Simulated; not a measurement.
Single-point calculation, with input and output: SmCuO$_{2}$ (part 3 of 3)

The same run, continued: SmCuO$_{2}$ (8 atoms in the cell); DFT r2SCAN, scalar-relativistic, plane waves, PAW; cutoff 500 eV, 6×6×6 k-mesh, Gaussian smearing of 0.05 eV, collinear spins. The structure was built on a prototype by a generator; it need not be a known phase. The run did not end well. It belongs to a series of runs on one base structure; here: random orbitals: pairs, high filling.

Geometry of the input (Å; fractional positions):
```
1.7382  1.0036  6.3104
-1.7382  -1.0036  12.6208
0.0000  -4.0143  12.6208
Cu 0.5000  0.5000  -0.0000
Sm 0.0000  0.0000  0.0000
O  0.2667  0.2667  -0.0000
O  0.7333  0.7333  -0.0000
Cu 0.5000  0.5000  0.5000
Sm -0.0000  -0.0000  0.5000
O  0.2667  0.2667  0.5000
O  0.7333  0.7333  0.5000
```

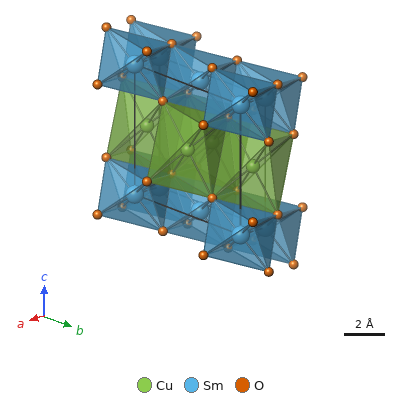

*The structure (polyhedral view of the reduced cell, seen slightly off an axis; polyhedra are completed across the faces of the cell). An atom can appear more than once, as a periodic image.*

### Output, continued
```
SCF iter  50: F=-32056.164427 eV  HF=-32056.164309 eV  |F-HF|=1.18e-4  |Δ(HF+E_count)|=   1.08e-3  Δρ=2.37e-4 (↑2.37e-4 ↓5.26e-5)  dr2=3.39e-5  dr2_τ=3.74e-7  dr2_m=1.51e-5  M=0.000 μB ∫|m|=10.401 μB  β_m=0.30  ethr=7.09e-10  ⟨swp⟩=3.6  Hψ=32369  notcnv=0  defer=2289  κ⁻¹=1.5e-4(r=8)
SCF iter  51: F=-32056.165919 eV  HF=-32056.165851 eV  |F-HF|=6.78e-5  |Δ(HF+E_count)|=   1.54e-3  Δρ=1.41e-4 (↑1.41e-4 ↓5.04e-5)  dr2=7.70e-6  dr2_τ=1.46e-7  dr2_m=6.59e-6  M=0.000 μB ∫|m|=10.401 μB  β_m=0.30  ethr=7.09e-10  ⟨swp⟩=4.6  Hψ=34462  notcnv=0  defer=2297  κ⁻¹=1.6e-4(r=8)
SCF iter  52: F=-32056.165960 eV  HF=-32056.165880 eV  |F-HF|=8.02e-5  |Δ(HF+E_count)|=   2.95e-5  Δρ=1.22e-4 (↑1.22e-4 ↓4.54e-5)  dr2=3.89e-6  dr2_τ=1.26e-7  dr2_m=5.43e-6  M=0.000 μB ∫|m|=10.400 μB  β_m=0.30  ethr=7.09e-10  ⟨swp⟩=3.0  Hψ=22331  notcnv=0  defer=2301  κ⁻¹=2.0e-4(r=8)
SCF iter  53: F=-32056.166104 eV  HF=-32056.166057 eV  |F-HF|=4.79e-5  |Δ(HF+E_count)|=   1.76e-4  Δρ=1.48e-4 (↑1.48e-4 ↓4.21e-5)  dr2=1.24e-5  dr2_τ=1.60e-7  dr2_m=6.40e-6  M=0.000 μB ∫|m|=10.401 μB  β_m=0.30  ethr=7.09e-10  ⟨swp⟩=3.1  Hψ=27042  notcnv=0  defer=2301  κ⁻¹=2.3e-4(r=8)
SCF iter  54: F=-32056.166686 eV  HF=-32056.166638 eV  |F-HF|=4.77e-5  |Δ(HF+E_count)|=   5.82e-4  Δρ=8.58e-5 (↑8.58e-5 ↓4.19e-5)  dr2=2.33e-6  dr2_τ=6.48e-8  dr2_m=2.75e-6  M=0.000 μB ∫|m|=10.401 μB  β_m=0.30  ethr=7.09e-10  ⟨swp⟩=4.0  Hψ=31871  notcnv=0  defer=2301  κ⁻¹=2.8e-4(r=8)
SCF iter  55: F=-32056.166944 eV  HF=-32056.166920 eV  |F-HF|=2.40e-5  |Δ(HF+E_count)|=   2.81e-4  Δρ=5.66e-5 (↑5.66e-5 ↓4.12e-5)  dr2=1.03e-6  dr2_τ=3.66e-8  dr2_m=1.53e-6  M=0.000 μB ∫|m|=10.401 μB  β_m=0.30  ethr=7.09e-10  ⟨swp⟩=3.3  Hψ=29839  notcnv=0  defer=2311  κ⁻¹=1.9e-4(r=8)
SCF iter  56: F=-32056.167086 eV  HF=-32056.167054 eV  |F-HF|=3.24e-5  |Δ(HF+E_count)|=   1.34e-4  Δρ=1.25e-4 (↑1.25e-4 ↓4.27e-5)  dr2=8.61e-6  dr2_τ=1.06e-7  dr2_m=5.26e-6  M=0.000 μB ∫|m|=10.400 μB  β_m=0.30  ethr=7.09e-10  ⟨swp⟩=3.5  Hψ=31025  notcnv=0  defer=2315  κ⁻¹=4.6e-4(r=8)
SCF iter  57: F=-32056.167061 eV  HF=-32056.167048 eV  |F-HF|=1.38e-5  |Δ(HF+E_count)|=   6.37e-6  Δρ=7.48e-5 (↑7.48e-5 ↓4.18e-5)  dr2=3.61e-6  dr2_τ=4.99e-8  dr2_m=2.33e-6  M=0.000 μB ∫|m|=10.402 μB  β_m=0.30  ethr=7.09e-10  ⟨swp⟩=3.1  Hψ=27911  notcnv=0  defer=2318  κ⁻¹=3.5e-4(r=8)
SCF iter  58: F=-32056.167142 eV  HF=-32056.167127 eV  |F-HF|=1.53e-5  |Δ(HF+E_count)|=   7.90e-5  Δρ=4.32e-5 (↑3.79e-5 ↓4.32e-5)  dr2=6.34e-7  dr2_τ=2.36e-8  dr2_m=1.08e-6  M=0.000 μB ∫|m|=10.401 μB  β_m=0.30  ethr=7.09e-10  ⟨swp⟩=3.1  Hψ=28519  notcnv=0  defer=2318  κ⁻¹=2.4e-4(r=8)
SCF iter  59: F=-32056.167163 eV  HF=-32056.167149 eV  |F-HF|=1.41e-5  |Δ(HF+E_count)|=   2.26e-5  Δρ=4.82e-5 (↑4.82e-5 ↓4.38e-5)  dr2=1.40e-6  dr2_τ=2.79e-8  dr2_m=1.34e-6  M=0.000 μB ∫|m|=10.402 μB  β_m=0.30  ethr=6.75e-10  ⟨swp⟩=2.0  Hψ=20473  notcnv=0  defer=2319  κ⁻¹=1.1e-4(r=8)
SCF iter  60: F=-32056.167171 eV  HF=-32056.167157 eV  |F-HF|=1.44e-5  |Δ(HF+E_count)|=   7.38e-6  Δρ=4.40e-5 (↑3.38e-5 ↓4.40e-5)  dr2=6.01e-7  dr2_τ=2.06e-8  dr2_m=9.90e-7  M=0.000 μB ∫|m|=10.402 μB  β_m=0.30  ethr=6.75e-10  ⟨swp⟩=2.0  Hψ=19482  notcnv=0  defer=2319  κ⁻¹=1.1e-4(r=8)
SCF iter  61: F=-32056.167182 eV  HF=-32056.167168 eV  |F-HF|=1.45e-5  |Δ(HF+E_count)|=   1.12e-5  Δρ=4.44e-5 (↑3.36e-5 ↓4.44e-5)  dr2=6.11e-7  dr2_τ=2.05e-8  dr2_m=9.94e-7  M=0.000 μB ∫|m|=10.402 μB  β_m=0.30  ethr=6.40e-10  ⟨swp⟩=2.0  Hψ=18508  notcnv=0  defer=2317  κ⁻¹=1.9e-5(r=8)
SCF iter  62: F=-32056.167176 eV  HF=-32056.167161 eV  |F-HF|=1.44e-5  |Δ(HF+E_count)|=   6.61e-6  Δρ=4.42e-5 (↑3.36e-5 ↓4.42e-5)  dr2=6.02e-7  dr2_τ=2.05e-8  dr2_m=9.89e-7  M=0.000 μB ∫|m|=10.402 μB  β_m=0.30  ethr=6.40e-10  ⟨swp⟩=2.0  Hψ=12460  notcnv=0  defer=2318  κ⁻¹=3.0e-6(r=8)
SCF iter  63: F=-32056.167173 eV  HF=-32056.167158 eV  |F-HF|=1.44e-5  |Δ(HF+E_count)|=   2.82e-6  Δρ=4.41e-5 (↑3.36e-5 ↓4.41e-5)  dr2=6.01e-7  dr2_τ=2.04e-8  dr2_m=9.87e-7  M=0.000 μB ∫|m|=10.402 μB  β_m=0.30  ethr=6.40e-10  ⟨swp⟩=1.5  Hψ=11804  notcnv=0  defer=2318  κ⁻¹=5.5e-7(r=8)
SCF iter  64: F=-32056.167165 eV  HF=-32056.167151 eV  |F-HF|=1.45e-5  |Δ(HF+E_count)|=   7.61e-6  Δρ=4.40e-5 (↑3.39e-5 ↓4.40e-5)  dr2=6.06e-7  dr2_τ=2.11e-8  dr2_m=9.87e-7  M=0.000 μB ∫|m|=10.402 μB  β_m=0.30  ethr=6.40e-10  ⟨swp⟩=2.5  Hψ=20321  notcnv=0  defer=2318  κ⁻¹=8.7e-7(r=8)
SCF iter  65: F=-32056.167160 eV  HF=-32056.167146 eV  |F-HF|=1.44e-5  |Δ(HF+E_count)|=   5.17e-6  Δρ=4.37e-5 (↑3.40e-5 ↓4.37e-5)  dr2=6.05e-7  dr2_τ=2.08e-8  dr2_m=9.77e-7  M=0.000 μB ∫|m|=10.402 μB  β_m=0.30  ethr=6.40e-10  ⟨swp⟩=2.0  Hψ=18305  notcnv=0  defer=2319  κ⁻¹=4.7e-6(r=8)
SCF iter  66: F=-32056.167156 eV  HF=-32056.167142 eV  |F-HF|=1.44e-5  |Δ(HF+E_count)|=   3.99e-6  Δρ=4.35e-5 (↑3.41e-5 ↓4.35e-5)  dr2=6.06e-7  dr2_τ=2.07e-8  dr2_m=9.74e-7  M=0.000 μB ∫|m|=10.402 μB  β_m=0.30  ethr=6.40e-10  ⟨swp⟩=1.5  Hψ=11825  notcnv=0  defer=2319  κ⁻¹=6.3e-6(r=8)
SCF iter  67: F=-32056.167160 eV  HF=-32056.167146 eV  |F-HF|=1.44e-5  |Δ(HF+E_count)|=   4.08e-6  Δρ=4.36e-5 (↑3.40e-5 ↓4.36e-5)  dr2=6.05e-7  dr2_τ=2.06e-8  dr2_m=9.74e-7  M=0.000 μB ∫|m|=10.402 μB  β_m=0.30  ethr=6.40e-10  ⟨swp⟩=2.0  Hψ=13242  notcnv=0  defer=2319  κ⁻¹=1.6e-5(r=8)
SCF iter  68: F=-32056.167156 eV  HF=-32056.167142 eV  |F-HF|=1.43e-5  |Δ(HF+E_count)|=   3.70e-6  Δρ=4.34e-5 (↑3.41e-5 ↓4.34e-5)  dr2=6.04e-7  dr2_τ=2.04e-8  dr2_m=9.73e-7  M=0.000 μB ∫|m|=10.402 μB  β_m=0.30  ethr=6.40e-10  ⟨swp⟩=2.0  Hψ=11984  notcnv=0  defer=2319  κ⁻¹=4.0e-4(r=8)
SCF iter  69: F=-32056.167148 eV  HF=-32056.167134 eV  |F-HF|=1.43e-5  |Δ(HF+E_count)|=   7.95e-6  Δρ=4.31e-5 (↑3.45e-5 ↓4.31e-5)  dr2=6.02e-7  dr2_τ=2.03e-8  dr2_m=9.73e-7  M=0.000 μB ∫|m|=10.402 μB  β_m=0.30  ethr=6.40e-10  ⟨swp⟩=2.0  Hψ=13603  notcnv=0  defer=2319  κ⁻¹=1.3e-3(r=8)
SCF iter  70: F=-32056.167141 eV  HF=-32056.167127 eV  |F-HF|=1.42e-5  |Δ(HF+E_count)|=   7.26e-6  Δρ=4.28e-5 (↑3.46e-5 ↓4.28e-5)  dr2=6.00e-7  dr2_τ=2.01e-8  dr2_m=9.69e-7  M=0.000 μB ∫|m|=10.402 μB  β_m=0.30  ethr=6.40e-10  ⟨swp⟩=2.0  Hψ=14931  notcnv=0  defer=2319  κ⁻¹=1.9e-3(r=8)
```

### What the run reported

```csv
quantity,value
outcome,stopped at the time limit
space group (tolerance 0.01 Å),R-3m (166)
hardware,"8 threads of AMD EPYC (Zen 2), 32 GiB of memory available, shared host"
wall time,4 min (CPU time 31 min)
peak memory,4.8 GiB
```

The run was cut off by its time limit, so the output is incomplete. The program warns: the occupation matrices lower the symmetry.
